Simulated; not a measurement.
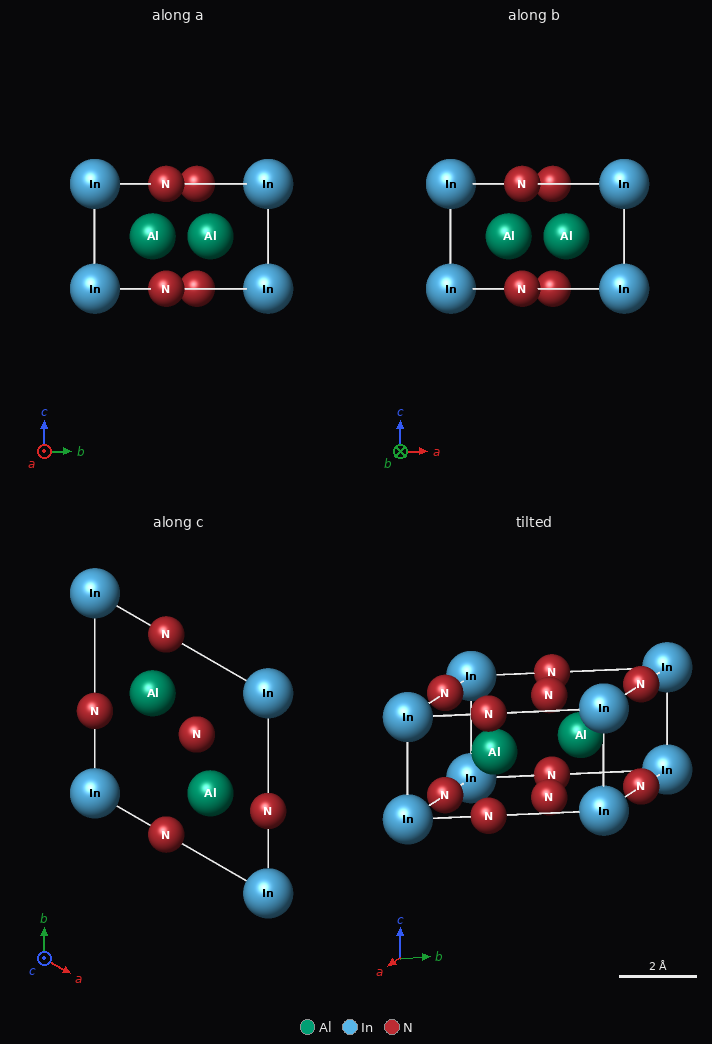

This spheres-only model is shown along the a axis, along the b axis, along the c axis and slightly off an axis. The conventional unit cell is outlined; an atom on or near a face, edge or corner is repeated at each equivalent position.

Lattice parameters: a = 5.250 Å, b = 5.250 Å, c = 2.748 Å, α = 90.00°, β = 90.00°, γ = 120.00°.

Question: Give the structure in the form of a table of Wyckoff sites, with free fractional coordinates to two decimals.

Answer: Space group P-62m (No. 189).
```json
{"atom": "Al", "site": "2d", "x": "0.3333", "y": "0.6667", "z": "0.50"}
{"atom": "In", "site": "1a", "x": "0.00", "y": "0.00", "z": "0.00"}
{"atom": "N", "site": "3f", "x": "0.41", "y": "0.00", "z": "0.00"}
```

Origin of the cell: a random cell made by a generator, so it need not be a real form of the compound. Atoms and cell were optimised with the program, DFT PBE, scalar-relativistic, plane waves, PAW.

Cost: the PBE cell relaxation behind this (6 atoms in its input) took 5.7 min on one thread of Intel Xeon at 2.5 GHz (Skylake/Cascade Lake), with a peak memory of 0.56 GiB. The host was shared with other jobs. The program was a development build.
